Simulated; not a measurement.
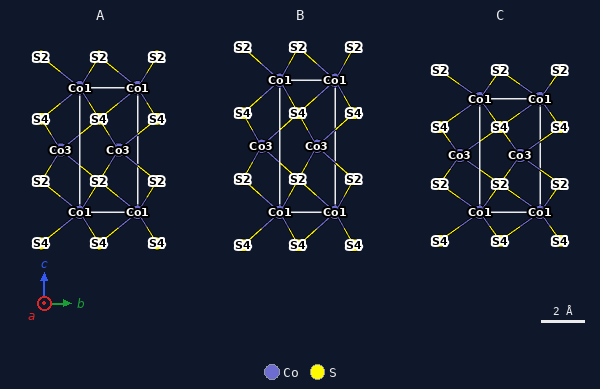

3 geometries from one relaxation of solid CoS (a generated structure, set up in P6_3/mmc), in shuffled order. The picture is a ball-and-stick view of the cell of the calculation, seen along the a axis.

Case: stacking AB.

Theory: DFT PBE, scalar-relativistic, plane waves, PAW. Settings: plane-wave cutoff 420 eV; k-point mesh 12 × 12 × 9; occupations gaussian; smearing width 0.1 eV; no spin polarisation; cell and atoms relaxed; force threshold 0.01 eV/Å; at most 45 steps.

> Order the frames from highest to lowest energy.

C, A, B. They are steps 0, 2, 10, at +0.453 eV per cell of the calculation, +90.2 meV per cell of the calculation relative to the last. After 8 accepted moves (10 points after the start) the energy has fallen by 0.453 eV per cell of the calculation. All forces vanish by symmetry, so only the cell relaxes. Pressure: 4.45 GPa at the start and 0.00 GPa at the end. The SCF was repeated twice at an unchanged geometry on a basis and grid sized afresh for the cell, which shifted the energy by 25.0 meV per cell of the calculation at most. The atoms keep their places relative to the cell (all moves are under 0.005 Å). The drawn cell changes as follows: a = b 3.301 → 3.035 Å (−8.1 %), c 5.390 → 6.264 Å (+16.2 %); the volume changes by −1.8 %. Near-neighbour distances that change, for instance: S2–S4 2.695 → 3.132 Å, Co1–S2 2.334 → 2.350 Å. Bond angles that change, for instance: S2–Co1–S4 70.5° → 83.6°, S2–Co1–S2 90.0° → 80.4°, Co1–S4–Co1 90.0° → 80.4°. The space group stays P6_3/mmc (No. 194). Cost: 30 s on 2 threads of Intel(R) Xeon(R) Platinum 8488C (Sapphire Rapids), on a shared host, peak memory 0.5 GiB.
